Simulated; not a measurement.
## Run report: AlGa3N4, band-structure calculation

AlGa3N4 (I-42m, 8 atoms in the cell), computed with DFT, PBE with spin-orbit coupling, plane waves, PAW.

The structure was built on a prototype by a generator; it need not be a known phase. The geometry comes from this level: r2SCAN.

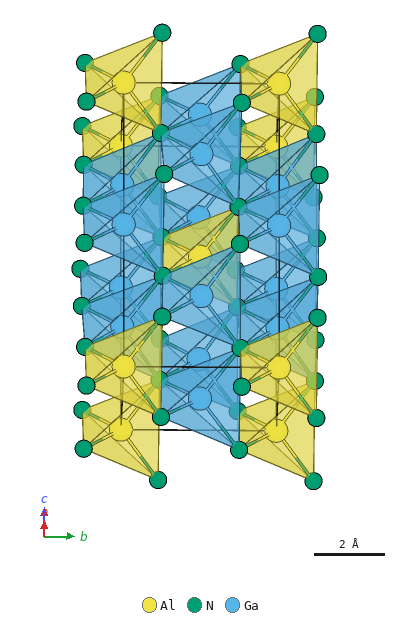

Fig. 1: The structure (polyhedral view of the cell 2 times as large as that of the calculation, set on its symmetry axes, seen at an oblique angle; polyhedra are completed across the faces of the cell). An atom can appear more than once, as a periodic image.

**Input**
```yaml
crystal:
  lattice:
    - [-2.232954127, 2.232954127, 4.4640314328]
    - [2.232954127, -2.232954127, 4.4640314328]
    - [2.232954127, 2.232954127, -4.4640314328]
  atoms:
    - { symbol: Al, position: [0.0, 0.0, 0.0] }
    - { symbol: "N", position: [0.3662030331, 0.3662030331, 0.4877250377] }
    - { symbol: Ga, position: [0.75, 0.25, 0.5] }
    - { symbol: "N", position: [0.1215220045, 0.6337969669, 0.0] }
    - { symbol: Ga, position: [0.5, 0.5, 0.0] }
    - { symbol: "N", position: [0.8784779955, 0.8784779955, 0.5122749623] }
    - { symbol: Ga, position: [0.25, 0.75, 0.5] }
    - { symbol: "N", position: [0.6337969669, 0.1215220045, 0.0] }
kpoints:
  mp_grid: { grid: [8, 8, 8] }
  band_path:
    path:
      - [0.0, 0.0, 0.0]
      - [0.0, 0.0, 0.5]
      - [0.25, 0.25, 0.25]
      - [0.0, 0.5, 0.0]
      - [0.5, 0.5, -0.5]
      - [0.312552565, 0.687447435, -0.312552565]
      - [-0.312552565, 0.312552565, 0.312552565]
      - [-0.1251051301, 0.1251051301, 0.5]
      - [0.5, 0.5, -0.1251051301]
    npoints: 1
hamiltonian:
  xc: pbe
scf:
  occupations: { method: fixed }
  n_extra_bands: 12
magnetization:
  noncollinear: true
  spin_orbit: true
output:
  forces: true
  stress: true
  eigenvalues: true
```

Run as:
```bash
dft run input.yaml --threads 4 --pin off --max-ram 6451MiB --backend cpu --events-out ev --progress --plain --runs-dir out
```

**The program's output**
```
scf.n_extra_bands = 12 over 62 filled bands (N_el = 62.0): the run solves 74 bands
Engine: dft, x86_64-unknown-linux-gnu
Pseudopotentials: kind: paw_fr
Pseudopotential: Al, paw_fr, valence charge 3, recommended cutoff 420 eV (normal), Al.paw#standard-fr
Pseudopotential: N, paw_fr, valence charge 5, recommended cutoff 420 eV (normal), N.paw#standard-fr
Pseudopotential: Ga, paw_fr, valence charge 13, recommended cutoff 420 eV (normal), Ga.paw#standard-fr
Functional definition: PBE
  parameter kappa = 0.804
  parameter beta = 0.06672455060314922
  exchange = pbe_x(kappa = kappa, mu = beta*pi^2/3)
  correlation = pbe_c(beta = beta)
non-collinear run that drives no moment, with spin-orbit: no starting moment large enough to seed its density (crystal.atoms[].spin), no starting occupations that ask for one, no magnetisation constraint and no magnetic field, so the semilocal B_xc is pinned to zero
Crystal: 8 atoms, lattice volume = 89.032 Å³
Basis set: ecut = 420 eV, 1743 PW (Γ), exchange–correlation on 80×80×80 points (8 copies of the dense FFT grid, shifted against one another)
Bands: 74, of which v1, the nominal top of the filled ones, is band 62 counted from 1 (61 counted from 0)
Symmetry: 8 space group operations + 8 with time reversal
Magnetic group: BNS 121.328 (UNI 988), of the structure as read, at distance tolerance 4.5e-5 Å
k-points: 59 of 512 (time reversal used)
Projection manifold: j_resolved (fully-relativistic pseudo-atomic orbitals)
Non-local potential: Al, projectors of the file, l = 0: 2, l = 1: 4, l = 2: 2
Non-local potential: N, projectors of the file, l = 0: 2, l = 1: 4, l = 2: 2
Non-local potential: Ga, projectors of the file, l = 0: 2, l = 1: 4, l = 2: 6, l = 3: 2
PAW form: soft (Blöchl's): semilocal exchange-correlation on the pseudo side does not see the compensation charge
PAW one-centre angular grid: Al, 110 points (default); XC on 64 Gauss nodes
PAW one-centre angular grid: N, 110 points (default); XC on 64 Gauss nodes
PAW one-centre angular grid: Ga, 590 points (default); XC on 64 Gauss nodes
Initial density: superposition of atomic densities (chi_scale 0.1, normalization cell, long waves kept (reshape's long-wave potential 0.03 eV rms))
Initial wavefunctions: pseudopotential atomic-orbital guess
Functional: x = pbe(κ = 0.804, μ = 0.2195149727645171), c = pbe(β = 0.06672455060314922)
SCF iter   1: F=—  HF=-13431.409516 eV  |F-HF|=—  |Δ(HF+E_count)|=         —  Δρ=1.14e-1  dr2=1.16e1  dr2_m=0.00e0 (ungated)  ethr=3.10e-3  |M|=0.00e0 ∫|m|=0.00e0 μB  |m|>n=0.0e0 m-floor=0.0e0 τ_xc=0.0e0  β_m=0.30  ⟨swp⟩=4.7  Hψ=17087  notcnv=0  defer=416
preconditioner: auto → Resta (q_TF=auto, 2.569 Å⁻¹)  ε∞=4.7  [insulator: Δε(μ)=3.249 eV  Ē_g=16.044 eV  n_scr=30 (ndim 8)  ℏωp=31.0 eV  f_vac=0.000  ε∞_Penn≈4.7]
spin=Noncollinear: Resta preconditioning applied to the charge; magnetization (m_x, m_y, m_z) channels mix plain (no charge-response kernel on spin).
SCF iter   2: F=—  HF=-13428.995482 eV  |F-HF|=—  |Δ(HF+E_count)|=    2.41e0  Δρ=6.39e-2  dr2=3.35e0  dr2_m=0.00e0 (ungated)  ethr=3.10e-3  |M|=0.00e0 ∫|m|=0.00e0 μB  |m|>n=0.0e0 m-floor=0.0e0 τ_xc=0.0e0  β_m=0.46  ⟨swp⟩=2.2  Hψ=7218  notcnv=0  defer=363
SCF iter   3: F=—  HF=-13428.147488 eV  |F-HF|=—  |Δ(HF+E_count)|=   8.48e-1  Δρ=2.31e-2  dr2=2.85e-1  dr2_m=0.00e0 (ungated)  ethr=3.10e-3  |M|=0.00e0 ∫|m|=0.00e0 μB  |m|>n=0.0e0 m-floor=0.0e0 τ_xc=0.0e0  β_m=0.71  ⟨swp⟩=2.1  Hψ=6231  notcnv=0  defer=395
SCF iter   4: F=—  HF=-13428.119584 eV  |F-HF|=—  |Δ(HF+E_count)|=   2.79e-2  Δρ=3.12e-3  dr2=8.31e-3  dr2_m=0.00e0 (ungated)  ethr=4.60e-4  |M|=0.00e0 ∫|m|=0.00e0 μB  |m|>n=0.0e0 m-floor=0.0e0 τ_xc=0.0e0  β_m=0.76  ⟨swp⟩=2.6  Hψ=7323  notcnv=0  defer=458
SCF iter   5: F=—  HF=-13428.122770 eV  |F-HF|=—  |Δ(HF+E_count)|=   3.19e-3  Δρ=2.33e-3  dr2=2.28e-3  dr2_m=0.00e0 (ungated)  ethr=1.34e-5  |M|=0.00e0 ∫|m|=0.00e0 μB  |m|>n=0.0e0 m-floor=0.0e0 τ_xc=0.0e0  β_m=0.72  ⟨swp⟩=2.0  Hψ=7928  notcnv=0  defer=470
SCF iter   6: F=—  HF=-13428.122800 eV  |F-HF|=—  |Δ(HF+E_count)|=   2.99e-5  Δρ=4.37e-4  dr2=9.60e-5  dr2_m=0.00e0 (ungated)  ethr=3.67e-6  |M|=0.00e0 ∫|m|=0.00e0 μB  |m|>n=0.0e0 m-floor=0.0e0 τ_xc=0.0e0  β_m=0.84  ⟨swp⟩=2.0  Hψ=7950  notcnv=0  defer=472
SCF iter   7: F=—  HF=-13428.122960 eV  |F-HF|=—  |Δ(HF+E_count)|=   1.60e-4  Δρ=1.04e-4  dr2=7.44e-6  dr2_m=0.00e0 (ungated)  ethr=1.55e-7  |M|=0.00e0 ∫|m|=0.00e0 μB  |m|>n=0.0e0 m-floor=0.0e0 τ_xc=0.0e0  β_m=0.92  ⟨swp⟩=2.0  Hψ=7727  notcnv=0  defer=447
SCF iter   8: F=—  HF=-13428.122971 eV  |F-HF|=—  |Δ(HF+E_count)|=   1.11e-5  Δρ=1.90e-5  dr2=2.94e-7  dr2_m=0.00e0 (ungated)  ethr=1.20e-8  |M|=0.00e0 ∫|m|=0.00e0 μB  |m|>n=0.0e0 m-floor=0.0e0 τ_xc=0.0e0  β_m=0.96  ⟨swp⟩=2.0  Hψ=7281  notcnv=0  defer=470
SCF iter   9: F=-13428.122971 eV  HF=-13428.122971 eV  |F-HF|=6.42e-10  |Δ(HF+E_count)|=   2.26e-7  Δρ=2.90e-6  dr2=3.20e-9  dr2_m=0.00e0 (ungated)  ethr=1.61e-10  |M|=0.00e0 ∫|m|=0.00e0 μB  |m|>n=0.0e0 m-floor=0.0e0 τ_xc=0.0e0  ⟨swp⟩=12.5  Hψ=20167  notcnv=0
SCF 1 converged in 9 iterations: F = -13428.122971 eV  dr2 = 3.20e-9
  greatest PAW one-centre occupation: 0.995 electrons in one spin orbital (limit 2), on the Ga atom at site 2 (counted from 0), in its partial waves of l = 2
```

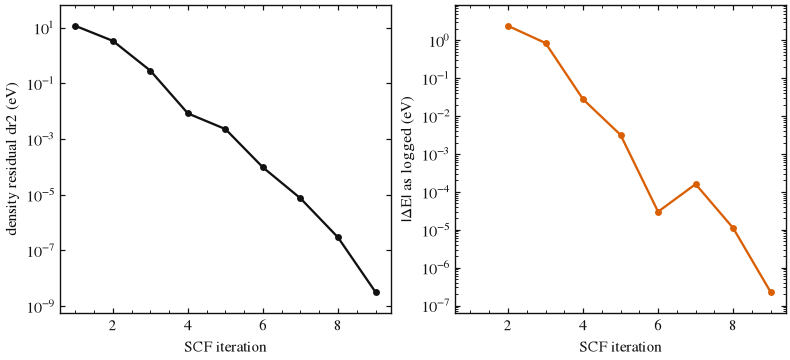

Fig. 2: Convergence of the self-consistent field: density residual dr2 and size of the energy change against the SCF iteration. The residual falls at every step.

```
NSCF: frozen V_eff on 9 k-points
SCF converged after 9 iterations
Magnetization: |M| = 0.0000 μB,  M = (+0.0000, +0.0000, +0.0000) μB
Absolute magnetization: 0.0000 μB (∫|m|)
  site 0: m = (+0.0000, +0.0000, +0.0000) μB, |m| = 0.0000 μB  (R = 0.78 Å)
  site 1: m = (+0.0000, +0.0000, +0.0000) μB, |m| = 0.0000 μB  (R = 0.78 Å)
  site 2: m = (+0.0000, +0.0000, +0.0000) μB, |m| = 0.0000 μB  (R = 0.80 Å)
  site 3: m = (+0.0000, +0.0000, +0.0000) μB, |m| = 0.0000 μB  (R = 0.78 Å)
  site 4: m = (+0.0000, +0.0000, +0.0000) μB, |m| = 0.0000 μB  (R = 0.81 Å)
  site 5: m = (+0.0000, +0.0000, +0.0000) μB, |m| = 0.0000 μB  (R = 0.78 Å)
  site 6: m = (+0.0000, +0.0000, +0.0000) μB, |m| = 0.0000 μB  (R = 0.80 Å)
  site 7: m = (+0.0000, +0.0000, +0.0000) μB, |m| = 0.0000 μB  (R = 0.78 Å)
Free energy (F): -13428.122971 eV
Harris-Foulkes:  -13428.122971 eV  (|F-HF|=6.42e-10)
Internal energy: -13428.122971 eV  (E = F + TS)
E sigma→0 (E₀):  -13428.122971 eV
Fermi energy:    9.080854 eV
--- Per-component energies (eV) ---
  E_band       = -10.173230
  E_kinetic    = 901.668109
  E_local      = -6492.957654  (includes V_loc(G=0)·N_el)
  E_nonlocal   = 1478.999076
  E_hartree    = 2974.179489
  E_xc         = -488.548302
  E_vxc        = -510.788967  (∫ρ·V_xc dr)
  E_paw        = -6956.833388  (= ΣΔE_a)
  E_vpaw       = -1335.453944  (= ΣTr[D̂ρ^β])
  E_aug_tail   = 0.000201  (compensation charges beyond the density's cutoff)
  E_ewald      = -4844.630502
  E_smearing   = -0.000000  (= −TS)
  E_closure    = -0.000000  (closes the sum)
  Σ components = -13428.122971   (vs F -13428.122971, Δ=0.00e0)
--- Forces (eV/Å), atoms counted from 1 ---
  atom   1  Al     0.00000000     0.00000000     0.00000000
  atom   2  N     -0.04344337    -0.04344337    -0.04525395
  atom   3  Ga     0.00000000    -0.00000000     0.00000000
  atom   4  N      0.04344337    -0.04344337     0.04525395
  atom   5  Ga    -0.00000000     0.00000000    -0.00000000
  atom   6  N      0.04344337     0.04344337    -0.04525395
  atom   7  Ga     0.00000000     0.00000000     0.00000000
  atom   8  N     -0.04344337     0.04344337     0.04525395
  max |Σ_I F_I| component: 2.08e-17 eV/Å
--- Stress (GPa, compression-positive) ---
        5.813989       0.000000       0.000000
        0.000000       5.813989      -0.000000
        0.000000      -0.000000       5.814817
  P = ⅓ Tr σ = 5.8143 GPa (58.143 kbar)
--- Band table (eV; the first three rows and the last of 59) ---
  k-point 0: bands = ["-6.6406", "-6.6406", "-5.4653", "-5.4653", "-5.4274", "-5.4274", "-5.3746", "-5.3746", "-4.3569", "-4.3569", "-4.3386", "-4.3386", "-4.2901", "-4.2901", "-4.2162", "-4.2162", "-4.0217", "-4.0217", "-3.9494", "-3.9494", "-3.9418", "-3.9418", "-3.8658", "-3.8658", "-3.8298", "-3.8298", "-3.7915", "-3.7915", "-3.7725", "-3.7725", "-3.7391", "-3.7391", "-2.4180", "-2.4180", "-2.2324", "-2.2324", "-2.1497", "-2.1497", "3.1513", "3.1513", "3.6614", "3.6614", "4.1738", "4.1738", "5.2856", "5.2856", "5.6162", "5.6162", "5.6497", "5.6497", "5.6929", "5.6929", "6.5848", "6.5848", "6.6189", "6.6189", "9.0350", "9.0350", "9.0726", "9.0726", "9.0809", "9.0809", "11.4145", "11.4145", "12.5188", "12.5188", "15.3226", "15.3226", "15.3281", "15.3281", "15.8992", "15.8992", "17.7667", "17.7667"]
  k-point 1: bands = ["-6.5183", "-6.5175", "-5.4876", "-5.4821", "-5.4463", "-5.4202", "-5.4085", "-5.3733", "-4.3616", "-4.3458", "-4.3408", "-4.3111", "-4.3008", "-4.2741", "-4.2448", "-4.1823", "-4.0892", "-3.9877", "-3.9567", "-3.9500", "-3.9319", "-3.9315", "-3.8741", "-3.8623", "-3.8456", "-3.8077", "-3.7994", "-3.7882", "-3.7801", "-3.7772", "-3.7612", "-3.7348", "-2.3863", "-2.3618", "-2.3617", "-2.3328", "-2.2574", "-2.2556", "3.2394", "3.2422", "3.4352", "3.4426", "3.9243", "3.9294", "5.2065", "5.2404", "5.4086", "5.4250", "5.9178", "5.9489", "6.4810", "6.5111", "6.5775", "6.5974", "6.7485", "6.7535", "8.1240", "8.1343", "8.8167", "8.8288", "9.0382", "9.0416", "12.2183", "12.2231", "13.0960", "13.1066", "15.4749", "15.4820", "15.5077", "15.5118", "16.3123", "16.3141", "17.2651", "17.2688"]
  k-point 2: bands = ["-6.2071", "-6.1987", "-5.5499", "-5.5332", "-5.4794", "-5.4664", "-5.4512", "-5.3825", "-4.3640", "-4.3285", "-4.3133", "-4.3064", "-4.2924", "-4.2729", "-4.2049", "-4.1442", "-4.1225", "-3.9971", "-3.9595", "-3.9275", "-3.9266", "-3.9067", "-3.8758", "-3.8758", "-3.8583", "-3.8267", "-3.7906", "-3.7904", "-3.7701", "-3.7638", "-3.7401", "-3.7399", "-2.6517", "-2.6251", "-2.4774", "-2.4685", "-2.3240", "-2.2505", "2.8232", "2.8309", "3.0432", "3.0453", "3.7055", "3.7092", "4.9398", "4.9764", "6.1424", "6.1530", "6.1989", "6.2332", "6.7056", "6.7103", "7.0957", "7.0999", "7.4474", "7.4584", "7.4999", "7.5226", "8.1514", "8.1698", "8.9063", "8.9119", "13.4754", "13.4882", "14.1669", "14.1678", "16.0083", "16.0105", "16.1052", "16.1064", "16.1428", "16.1521", "16.4598", "16.4639"]
  k-point 58: bands = ["-5.9382", "-5.9382", "-5.7862", "-5.7862", "-5.4297", "-5.4297", "-5.4060", "-5.4060", "-4.3224", "-4.3224", "-4.3125", "-4.3125", "-4.2365", "-4.2365", "-4.1548", "-4.1548", "-4.0557", "-4.0557", "-3.9388", "-3.9388", "-3.8735", "-3.8735", "-3.8558", "-3.8558", "-3.8110", "-3.8110", "-3.8110", "-3.8110", "-3.7523", "-3.7523", "-3.6733", "-3.6733", "-3.6082", "-3.6082", "-2.4389", "-2.4389", "-2.4053", "-2.4053", "3.0262", "3.0262", "3.4782", "3.4782", "5.4427", "5.4427", "6.2160", "6.2160", "6.5764", "6.5764", "6.6066", "6.6066", "6.6255", "6.6255", "6.6586", "6.6586", "7.5604", "7.5604", "7.5638", "7.5638", "7.8667", "7.8667", "7.8700", "7.8700", "12.4943", "12.4943", "12.5054", "12.5054", "13.9254", "13.9254", "14.0780", "14.0780", "15.6123", "15.6123", "16.2049", "16.2049"]
```

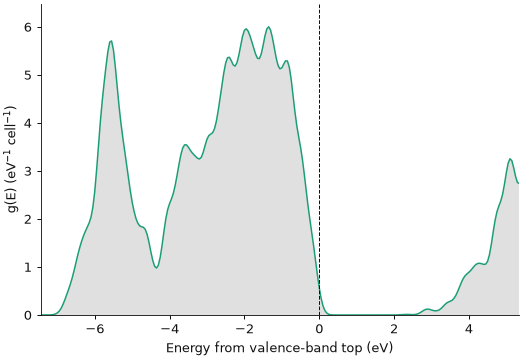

Fig. 3: Density of states (the curve is built from the levels of the k mesh with Gaussians 0.3 eV wide, which also blur the band edges), with energies from the valence-band top. There is a gap of 2.33 eV on the k-point mesh. Small ripples come from the finite k-point mesh.

**Key numbers**

```json
{"quantity": "outcome", "value": "converged"}
{"quantity": "space group (tolerance 0.01 Å)", "value": "I-42m (121)"}
{"quantity": "electrons treated", "value": "62"}
{"quantity": "free energy", "value": "−13428.1230 eV"}
{"quantity": "Fermi energy", "value": "9.081 eV"}
{"quantity": "gap on the k-point mesh", "value": "2.33 eV"}
{"quantity": "net moment of the cell", "value": "0.00 μB"}
{"quantity": "integrated absolute moment", "value": "0.00 μB"}
{"quantity": "pressure", "value": "5.81 GPa"}
{"quantity": "largest force (length of the vector)", "value": "0.076 eV/Å"}
{"quantity": "hardware", "value": "4 threads of AMD EPYC (Zen 5), 32 GiB of memory available, shared host"}
{"quantity": "wall time", "value": "12 s (CPU time 47 s)"}
{"quantity": "peak memory", "value": "1.4 GiB"}
```

**Notes**

The cell is under a pressure of 5.8 GPa at this level, so it is not at its volume of zero pressure.
